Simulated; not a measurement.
## Geometry relaxation of Si₂O (part 1 of 2)

The run: geometry relaxation of Si₂O (6 atoms in the cell). Method and program: DFT PBE, scalar-relativistic, plane waves, PAW, no spin polarisation.

The structure was made by a generator; it need not be a known phase. It belongs to a series of runs on one base structure; here: random cell with space group Ama2 (No. 40). Figures and captions count atoms from 1; the log counts them from 0 in places.

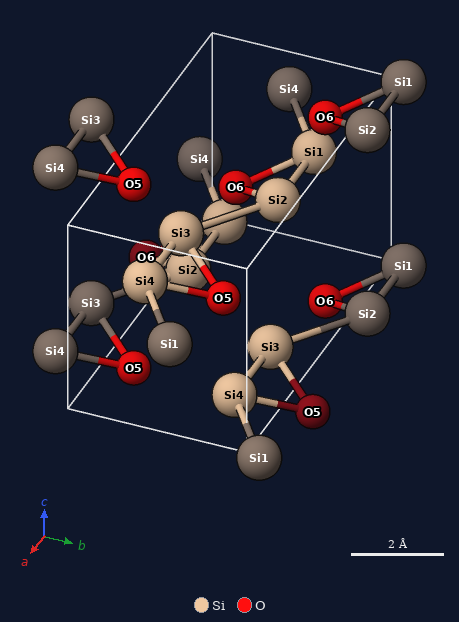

Figure 1. The structure as given in the input (ball-and-stick view of the cell 2 times as large as that of the calculation, set on its symmetry axes, seen at an oblique angle; neighbours outside the cell are drawn fainter; atoms are numbered from 1 in the order of the input).

**Key numbers**

| quantity | value |
| --- | --- |
| outcome | converged |
| space group (tolerance 0.01 Å) | Ama2 (40) → Fmmm (69) |
| electrons treated | 28 |
| free energy | −3678.3835 eV |
| Fermi energy | 6.700 eV |
| gap on the k-point mesh | none (metallic) |
| pressure | 0.07 GPa |
| final volume | 94.92 Å³ |
| largest force (length of the vector) at the end | 0.001 eV/Å |
| final cell | a = 7.940 Å, b = 3.458 Å, c = 3.458 Å, α = 88.00°, β = 90.00°, γ = 90.00° |
| hardware | 1 thread of Intel Xeon (Granite Rapids), 192 GiB of memory available, shared host |
| wall time | 52 s |
| peak memory | 0.36 GiB |

**Input file**
```yaml
crystal:
  lattice:
    - [8.0242144767, 0.0, 0.0]
    - [0.0, 2.1312294462, 2.4435521256]
    - [0.0, -2.1312294462, 2.4435521256]
  atoms:
    - { symbol: Si, position: [0.125, 0.3117798706, 0.9721149737] }
    - { symbol: Si, position: [0.375, 0.3117798706, 0.9721149737] }
    - { symbol: Si, position: [0.625, 0.9721149737, 0.3117798706] }
    - { symbol: Si, position: [0.875, 0.9721149737, 0.3117798706] }
    - { symbol: O, position: [0.75, 0.1666666667, 0.8333333333] }
    - { symbol: O, position: [0.25, 0.8333333333, 0.1666666667] }
basis:
  ecutwfc: 420
kpoints:
  mp_grid: { grid: [2, 6, 6] }
hamiltonian:
  xc: pbe
scf:
  occupations: { method: gaussian, width: 0.1 }
  lower_state_search: "off"
output:
  forces: true
  stress: true
  eigenvalues: true
relax:
  adjacent_minimum: "off"
  f_tol: 0.04
  max_steps: 70
  cell: { stress_tol: 0.4 }
```

Run as:
```bash
dft run input.yaml --threads 1 --pin off --max-ram 2560MiB --backend cpu --events-out ev --progress --plain --runs-dir out
```

**Log**
```
Engine: dft, x86_64-unknown-linux-gnu
Pseudopotentials: kind: paw
Pseudopotential: Si, paw, valence charge 4, recommended cutoff 420 eV (normal), Si.paw
Pseudopotential: O, paw, valence charge 6, recommended cutoff 420 eV (normal), O.paw
Functional definition: PBE
  parameter kappa = 0.804
  parameter beta = 0.06672455060314922
  exchange = pbe_x(kappa = kappa, mu = beta*pi^2/3)
  correlation = pbe_c(beta = beta)
Crystal: 6 atoms, lattice volume = 83.577 Å³
Basis set: ecut = 420 eV, 1661 PW (Γ), exchange–correlation on 108×48×48 points (8 copies of the dense FFT grid, shifted against one another)
Bands: 20, of which v1, the nominal top of the filled ones, is band 14 counted from 1 (13 counted from 0)
Symmetry: 4 space group operations
Space group: Ama2 (ITA 40), of the structure as read, at distance tolerance 4.4e-5 Å
k-points: 26 of 72 (time reversal used)
Non-local potential: Si, projectors of the file, l = 0: 2, l = 1: 2, l = 2: 2
Non-local potential: O, projectors of the file, l = 0: 2, l = 1: 2, l = 2: 1
PAW form: soft (Blöchl's): semilocal exchange-correlation on the pseudo side does not see the compensation charge
PAW one-centre angular grid: Si, 110 points (default); XC on 64 Gauss nodes
PAW one-centre angular grid: O, 110 points (default); XC on 64 Gauss nodes
Initial density: superposition of atomic densities (neutral atoms: chi_scale 0, normalization atom), corrected by the library's trained network
Initial wavefunctions: pseudopotential atomic-orbital guess
Functional: x = pbe(κ = 0.804, μ = 0.2195149727645171), c = pbe(β = 0.06672455060314922)
SCF iter   1: F=—  HF=-3671.154009 eV  |F-HF|=—  |Δ(HF+E_count)|=         —  Δρ=7.09e-3  dr2=4.58e-2  ethr=1.77e-3  ⟨swp⟩=6.4  Hψ=3042  notcnv=0
preconditioner: auto → none  [insulator: Δε(μ)=0.118 eV  Ē_g=10.487 eV  σ=0.100 eV  W_gap=0.58  n_scr=16 (ndim 8)  ℏωp=21.5 eV  f_vac=0.000  D(μ)=1.46/eV (n_scr^D=4)  ε∞_Penn≈5.2]
SCF iter   2: F=—  HF=-3671.143463 eV  |F-HF|=—  |Δ(HF+E_count)|=   1.05e-2  Δρ=2.81e-3  dr2=3.69e-3  ethr=1.63e-4  ⟨swp⟩=1.9  Hψ=885  notcnv=0
SCF iter   3: F=—  HF=-3671.143532 eV  |F-HF|=—  |Δ(HF+E_count)|=   6.90e-5  Δρ=8.77e-4  dr2=3.42e-4  ethr=1.32e-5  ⟨swp⟩=2.7  Hψ=794  notcnv=0
SCF iter   4: F=—  HF=-3671.143636 eV  |F-HF|=—  |Δ(HF+E_count)|=   1.04e-4  Δρ=2.08e-4  dr2=1.52e-5  ethr=1.22e-6  ⟨swp⟩=2.4  Hψ=768  notcnv=0
SCF iter   5: F=—  HF=-3671.143536 eV  |F-HF|=—  |Δ(HF+E_count)|=   9.97e-5  Δρ=2.84e-5  dr2=2.87e-7  ethr=5.42e-8  ⟨swp⟩=2.1  Hψ=862  notcnv=0
SCF iter   6: F=-3671.143536 eV  HF=-3671.143536 eV  |F-HF|=1.43e-9  |Δ(HF+E_count)|=   3.28e-7  Δρ=4.54e-6  dr2=9.01e-9  ethr=3.57e-10  ⟨swp⟩=8.1  Hψ=2438  notcnv=0
SCF 1 converged in 6 iterations: F = -3671.143536 eV  dr2 = 9.01e-9
  greatest PAW one-centre occupation: 0.879 electrons in one spin orbital (limit 2), on the O atom at site 5 (counted from 0), in its partial waves of l = 0
relax step   1: F+E_penalty+E_count = -3671.14353641 eV  Δ(F+E_penalty+E_count) = +0.000e0 eV  max|allowed force component| = 6.290e0 eV/Å  Δτ_max = 0.0000 Å  P = +16.102 GPa  Ω = 83.577 Å³  (6 SCF iters, dr2 threshold 1.00e-7 eV, accepted)
Crystal: 6 atoms, lattice volume = 83.089 Å³
Basis set: ecut = 420 eV, 1619 PW (Γ), exchange–correlation on 108×48×48 points (8 copies of the dense FFT grid, shifted against one another)
Initial density: handed on by an earlier stage of this run
Initial wavefunctions: those handed on with the density
iter 1 solved again at ethr=2.06e-3 eV; its pass at ethr=3.10e-3 eV (dr2=5.78e-1 eV) is discarded
SCF iter   1: F=—  HF=-3673.084809 eV  |F-HF|=—  |Δ(HF+E_count)|=         —  Δρ=2.34e-2  dr2=5.80e-1  ethr=2.06e-3  ⟨swp⟩=1.0  Hψ=3437  notcnv=0
preconditioner: auto → Kerker (q_TF=auto, 2.276 Å⁻¹)  [metal: Δε(μ)=0.022 eV  Ē_g=10.290 eV  σ=0.100 eV  W_gap=0.13  n_scr=18 (ndim 8)  ℏωp=21.6 eV  f_vac=0.000  D(μ)=3.48/eV (n_scr^D=28)]
SCF iter   2: F=—  HF=-3672.955304 eV  |F-HF|=—  |Δ(HF+E_count)|=   1.30e-1  Δρ=1.21e-2  dr2=1.45e-1  ethr=2.06e-3  ⟨swp⟩=1.3  Hψ=530  notcnv=0
SCF iter   3: F=—  HF=-3672.913510 eV  |F-HF|=—  |Δ(HF+E_count)|=   4.18e-2  Δρ=1.47e-3  dr2=1.54e-3  ethr=5.19e-4  ⟨swp⟩=2.5  Hψ=978  notcnv=0  defer=2
SCF iter   4: F=—  HF=-3672.913272 eV  |F-HF|=—  |Δ(HF+E_count)|=   2.37e-4  Δρ=4.90e-4  dr2=2.43e-4  ethr=5.51e-6  ⟨swp⟩=2.3  Hψ=995  notcnv=0  defer=2
SCF iter   5: F=—  HF=-3672.913205 eV  |F-HF|=—  |Δ(HF+E_count)|=   6.72e-5  Δρ=7.82e-5  dr2=6.43e-6  ethr=8.66e-7  ⟨swp⟩=2.3  Hψ=815  notcnv=0  defer=2
SCF iter   6: F=-3672.913206 eV  HF=-3672.913206 eV  |F-HF|=1.14e-7  |Δ(HF+E_count)|=   1.06e-6  Δρ=2.08e-5  dr2=4.28e-7  ethr=2.14e-9  ⟨swp⟩=7.4  Hψ=2535  notcnv=0
SCF 2 converged in 6 iterations: F = -3672.913206 eV  dr2 = 4.28e-7
  greatest PAW one-centre occupation: 0.880 electrons in one spin orbital (limit 2), on the O atom at site 5 (counted from 0), in its partial waves of l = 0
relax step   2: F+E_penalty+E_count = -3672.91320637 eV  Δ(F+E_penalty+E_count) = -1.770e0 eV  max|allowed force component| = 1.161e0 eV/Å  Δτ_max = 0.0919 Å  P = +4.117 GPa  Ω = 83.089 Å³  energy of the carried Pulay correction = +8.934e-4 eV  (6 SCF iters, dr2 threshold 6.00e-7 eV, accepted)
[... from here on the SCF iterations and repeated set-up lines of each step are left out, up to the last step ...]
SCF 3 converged in 6 iterations: F = -3673.417174 eV  dr2 = 8.98e-8
relax step   3: F+E_penalty+E_count = -3673.41717428 eV  Δ(F+E_penalty+E_count) = -5.040e-1 eV  max|allowed force component| = 1.101e0 eV/Å  Δτ_max = 0.2000 Å  P = +0.522 GPa  Ω = 83.155 Å³  energy of the carried Pulay correction = +7.734e-4 eV  (6 SCF iters, dr2 threshold 6.00e-7 eV, accepted)
SCF 4 converged in 6 iterations: F = -3674.017878 eV  dr2 = 1.03e-7
relax step   4: F+E_penalty+E_count = -3674.01787846 eV  Δ(F+E_penalty+E_count) = -6.007e-1 eV  max|allowed force component| = 7.615e-1 eV/Å  Δτ_max = 0.1949 Å  P = +1.962 GPa  Ω = 86.146 Å³  energy of the carried Pulay correction = -4.628e-3 eV  (6 SCF iters, dr2 threshold 6.00e-7 eV, accepted)
SCF 5 converged in 7 iterations: F = -3674.428862 eV  dr2 = 3.25e-8
relax step   5: F+E_penalty+E_count = -3674.42886239 eV  Δ(F+E_penalty+E_count) = -4.110e-1 eV  max|allowed force component| = 1.208e0 eV/Å  Δτ_max = 0.1763 Å  P = +4.566 GPa  Ω = 92.444 Å³  energy of the carried Pulay correction = -1.540e-2 eV  (7 SCF iters, dr2 threshold 6.00e-7 eV, accepted)
SCF 6 converged in 7 iterations: F = -3674.954309 eV  dr2 = 2.43e-7
relax step   6: F+E_penalty+E_count = -3674.95430880 eV  Δ(F+E_penalty+E_count) = -5.254e-1 eV  max|allowed force component| = 1.302e0 eV/Å  Δτ_max = 0.2000 Å  P = +1.460 GPa  Ω = 94.369 Å³  energy of the carried Pulay correction = -1.855e-2 eV  (7 SCF iters, dr2 threshold 6.00e-7 eV, accepted)
SCF 7 converged in 7 iterations: F = -3675.508011 eV  dr2 = 1.76e-7
relax step   7: F+E_penalty+E_count = -3675.50801107 eV  Δ(F+E_penalty+E_count) = -5.537e-1 eV  max|allowed force component| = 8.957e-1 eV/Å  Δτ_max = 0.1968 Å  P = -1.645 GPa  Ω = 96.569 Å³  energy of the carried Pulay correction = -2.206e-2 eV  (7 SCF iters, dr2 threshold 6.00e-7 eV, accepted)
SCF 8 converged in 7 iterations: F = -3676.122855 eV  dr2 = 1.92e-7
relax step   8: F+E_penalty+E_count = -3676.12285533 eV  Δ(F+E_penalty+E_count) = -6.148e-1 eV  max|allowed force component| = 1.181e0 eV/Å  Δτ_max = 0.1952 Å  P = -4.181 GPa  Ω = 95.878 Å³  energy of the carried Pulay correction = -2.096e-2 eV  (7 SCF iters, dr2 threshold 6.00e-7 eV, accepted)
SCF 9 converged in 6 iterations: F = -3676.903406 eV  dr2 = 5.70e-7
relax step   9: F+E_penalty+E_count = -3676.90340568 eV  Δ(F+E_penalty+E_count) = -7.806e-1 eV  max|allowed force component| = 1.407e0 eV/Å  Δτ_max = 0.1951 Å  P = -5.454 GPa  Ω = 94.625 Å³  energy of the carried Pulay correction = -1.896e-2 eV  (6 SCF iters, dr2 threshold 6.00e-7 eV, accepted)
SCF 10 converged in 7 iterations: F = -3677.691807 eV  dr2 = 1.05e-7
relax step  10: F+E_penalty+E_count = -3677.69180740 eV  Δ(F+E_penalty+E_count) = -7.884e-1 eV  max|allowed force component| = 1.167e0 eV/Å  Δτ_max = 0.1531 Å  P = -2.494 GPa  Ω = 92.826 Å³  energy of the carried Pulay correction = -1.603e-2 eV  (7 SCF iters, dr2 threshold 6.00e-7 eV, accepted)
SCF 11 converged in 7 iterations: F = -3678.170602 eV  dr2 = 1.10e-7
relax step  11: F+E_penalty+E_count = -3678.17060191 eV  Δ(F+E_penalty+E_count) = -4.788e-1 eV  max|allowed force component| = 6.037e-1 eV/Å  Δτ_max = 0.1721 Å  P = +1.249 GPa  Ω = 92.364 Å³  energy of the carried Pulay correction = -1.527e-2 eV  (7 SCF iters, dr2 threshold 6.00e-7 eV, accepted)
SCF 12 converged in 6 iterations: F = -3678.307995 eV  dr2 = 7.73e-9
relax step  12: F+E_penalty+E_count = -3678.30799535 eV  Δ(F+E_penalty+E_count) = -1.374e-1 eV  max|allowed force component| = 2.158e-2 eV/Å  Δτ_max = 0.2000 Å  P = +0.801 GPa  Ω = 93.258 Å³  energy of the carried Pulay correction = -1.674e-2 eV  (6 SCF iters, dr2 threshold 6.00e-7 eV, accepted)
SCF 13 converged in 6 iterations: F = -3678.311714 eV  dr2 = 1.34e-7
relax step  13: F+E_penalty+E_count = -3678.31171361 eV  Δ(F+E_penalty+E_count) = -3.718e-3 eV  max|allowed force component| = 2.391e-2 eV/Å  Δτ_max = 0.0481 Å  P = +0.285 GPa  Ω = 93.771 Å³  energy of the carried Pulay correction = -1.758e-2 eV  (6 SCF iters, dr2 threshold 6.00e-7 eV, accepted)
SCF 14 converged in 6 iterations: F = -3678.365984 eV  dr2 = 1.08e-9
relax step  14: F+E_penalty+E_count = -3678.36598400 eV  Δ(F+E_penalty+E_count) = -5.427e-2 eV  max|allowed force component| = 2.110e-2 eV/Å  Δτ_max = 0.0000 Å  P = +1.078 GPa  Ω = 93.771 Å³  stress off target by 1.86e0 GPa  SCF on the basis re-selected at this cell (its energy is not comparable with the rows above)  (6 SCF iters)
SCF 15 converged in 6 iterations: F = -3678.342432 eV  dr2 = 1.22e-7
relax step  15: F+E_penalty+E_count = -3678.34243151 eV  Δ(F+E_penalty+E_count) = +2.355e-2 eV  max|allowed force component| = 6.241e-1 eV/Å  Δτ_max = 0.0647 Å  P = +1.426 GPa  Ω = 95.058 Å³  energy of the carried Pulay correction = -2.563e-3 eV  (6 SCF iters, dr2 threshold 6.00e-7 eV, rejected (line search))
SCF 16 converged in 8 iterations: F = -3678.370113 eV  dr2 = 9.29e-10
relax step  16: F+E_penalty+E_count = -3678.37011286 eV  Δ(F+E_penalty+E_count) = -4.129e-3 eV  max|allowed force component| = 8.518e-3 eV/Å  Δτ_max = 0.0086 Å  P = +0.033 GPa  Ω = 95.047 Å³  energy of the carried Pulay correction = -2.345e-3 eV  (8 SCF iters, accepted)
SCF 17 converged in 5 iterations: F = -3678.371145 eV  dr2 = 7.28e-8
relax step  17: F+E_penalty+E_count = -3678.37114512 eV  Δ(F+E_penalty+E_count) = -1.032e-3 eV  max|allowed force component| = 3.144e-3 eV/Å  Δτ_max = 0.0120 Å  P = -0.006 GPa  Ω = 95.157 Å³  energy of the carried Pulay correction = -2.627e-3 eV  (5 SCF iters, dr2 threshold 6.00e-7 eV, accepted)
SCF 18 converged in 6 iterations: F = -3678.365394 eV  dr2 = 2.76e-9
relax step  18: F+E_penalty+E_count = -3678.36539395 eV  Δ(F+E_penalty+E_count) = +5.751e-3 eV  max|allowed force component| = 6.680e-2 eV/Å  Δτ_max = 0.0752 Å  P = -0.734 GPa  Ω = 95.720 Å³  energy of the carried Pulay correction = -4.031e-3 eV  (6 SCF iters, dr2 threshold 4.73e-7 eV, rejected (line search))
SCF 19 converged in 8 iterations: F = -3678.376281 eV  dr2 = 8.11e-10
relax step  19: F+E_penalty+E_count = -3678.37628116 eV  Δ(F+E_penalty+E_count) = -5.136e-3 eV  max|allowed force component| = 4.810e-3 eV/Å  Δτ_max = 0.0023 Å  P = +0.042 GPa  Ω = 95.043 Å³  energy of the carried Pulay correction = -2.462e-3 eV  (8 SCF iters, accepted)
SCF 20 converged in 6 iterations: F = -3678.375496 eV  dr2 = 4.75e-10
relax step  20: F+E_penalty+E_count = -3678.37549607 eV  Δ(F+E_penalty+E_count) = +7.851e-4 eV  max|allowed force component| = 2.498e-2 eV/Å  Δτ_max = 0.0043 Å  P = +0.041 GPa  Ω = 94.795 Å³  energy of the carried Pulay correction = -2.096e-3 eV  (6 SCF iters, dr2 threshold 6.00e-7 eV, rejected (line search))
SCF 21 converged in 6 iterations: F = -3678.380159 eV  dr2 = 2.51e-9
relax step  21: F+E_penalty+E_count = -3678.38015938 eV  Δ(F+E_penalty+E_count) = -3.878e-3 eV  max|allowed force component| = 1.183e-3 eV/Å  Δτ_max = 0.0020 Å  P = +0.040 GPa  Ω = 94.920 Å³  energy of the carried Pulay correction = -2.275e-3 eV  (6 SCF iters, accepted)
iter 1 solved again at ethr=2.23e-7 eV; its pass at ethr=3.10e-3 eV (dr2=6.25e-5 eV) is discarded
SCF iter   1: F=—  HF=-3678.382949 eV  |F-HF|=—  |Δ(HF+E_count)|=         —  Δρ=1.87e-4  dr2=3.76e-6  ethr=2.23e-7  ⟨swp⟩=3.2  Hψ=4402  notcnv=0
preconditioner: auto → Kerker (q_TF=auto, 2.226 Å⁻¹)  [metal: Δε(μ)=0.102 eV  Ē_g=9.000 eV  σ=0.100 eV  W_gap=0.46  n_scr=16 (ndim 8)  ℏωp=18.7 eV  f_vac=0.003  D(μ)=1.74/eV (n_scr^D=8)]
SCF iter   2: F=—  HF=-3678.383462 eV  |F-HF|=—  |Δ(HF+E_count)|=   5.13e-4  Δρ=9.39e-5  dr2=1.00e-6  ethr=1.34e-8  ⟨swp⟩=2.0  Hψ=866  notcnv=0
SCF iter   3: F=—  HF=-3678.383499 eV  |F-HF|=—  |Δ(HF+E_count)|=   3.66e-5  Δρ=2.36e-5  dr2=1.05e-7  ethr=3.58e-9  ⟨swp⟩=2.1  Hψ=839  notcnv=0
SCF iter   4: F=-3678.383500 eV  HF=-3678.383500 eV  |F-HF|=6.38e-9  |Δ(HF+E_count)|=   1.49e-6  Δρ=2.03e-6  dr2=1.45e-9  ethr=1.37e-11  ⟨swp⟩=4.3  Hψ=2539  notcnv=0
SCF 22 converged in 4 iterations: F = -3678.383500 eV  dr2 = 1.45e-9
relax step  22: F+E_penalty+E_count = -3678.38350003 eV  Δ(F+E_penalty+E_count) = -3.341e-3 eV  max|allowed force component| = 1.160e-3 eV/Å  Δτ_max = 0.0000 Å  P = +0.069 GPa  Ω = 94.920 Å³  stress off target by 1.49e-1 GPa  SCF on the basis re-selected at this cell (its energy is not comparable with the rows above)  (4 SCF iters)
```

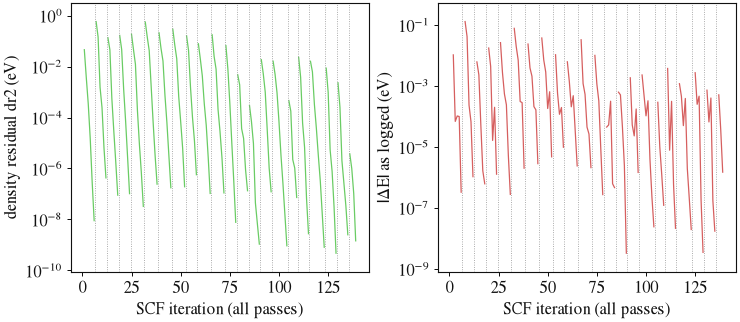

Figure 2. Convergence of the self-consistent field: density residual dr2 and size of the energy change against the SCF iteration. The dotted lines part the SCF passes of the relaxation: geometry steps, rejected trials and re-solves on a re-selected basis. The 22 passes take 4 to 8 iterations each, 139 in all.
